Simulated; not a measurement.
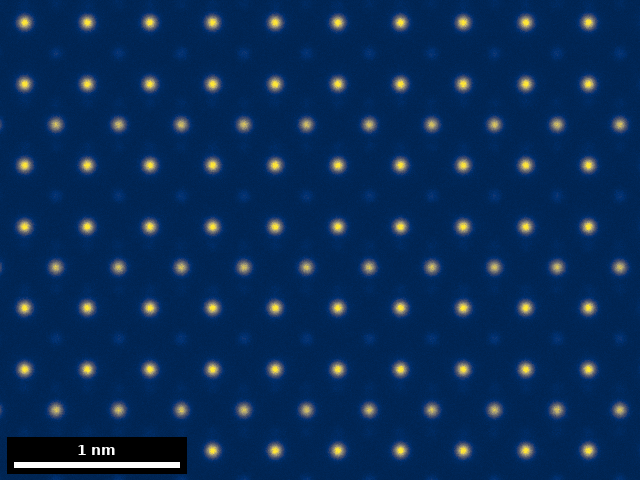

HAADF-like image of LuBi2ClO4 (P4/mmm, No. 123) along [100]. Simulated incoherent Z contrast: every atom adds Z^1.6 spread by a probe of 0.59 Å full width; channelling and multiple scattering are left out. The probe carries 15 % of its weight in a tail 2.5 times as wide. Shot noise was added. Atomic positions: the end point of a relaxation (final pressure about 5 GPa) with DFT, PAW plane waves, r2scan; the starting structure was generated, so it need not be a known form of this composition.

Question: Interpret the image.

Answer: The columns repeat on a rectangular net of 3.79 × 8.63 Å (plane group p2mm). The brightest columns hold 1 Bi per repeat; in falling brightness follow 1 Lu (about 80 %). Brightness is counted from the darkest point of the image. The Cl and O columns make no clear peak of their own: they are too faint or too near a brighter column. The closest visible columns (Bi and Lu) are 3.10 Å apart in projection. Along the beam the structure repeats every 3.79 Å.

```json
{"column": "Bi", "atoms along the beam per repeat": "1 Bi", "peak brightness": "100 %"}
{"column": "Lu", "atoms along the beam per repeat": "1 Lu", "peak brightness": "80 %"}
{"column": "Cl", "atoms along the beam per repeat": "1 Cl", "peak brightness": "10 %"}
{"column": "O", "atoms along the beam per repeat": "1 O", "peak brightness": "5 %"}
```

Run time: the run behind this (8 atoms in its input) took 2 min on 2 threads (processor not recorded). The command was `dft run input.yaml --threads 2 --pin off --max-ram 2560MiB --backend cpu --events-out ev --progress --plain --runs-dir out`. The program was a development build.
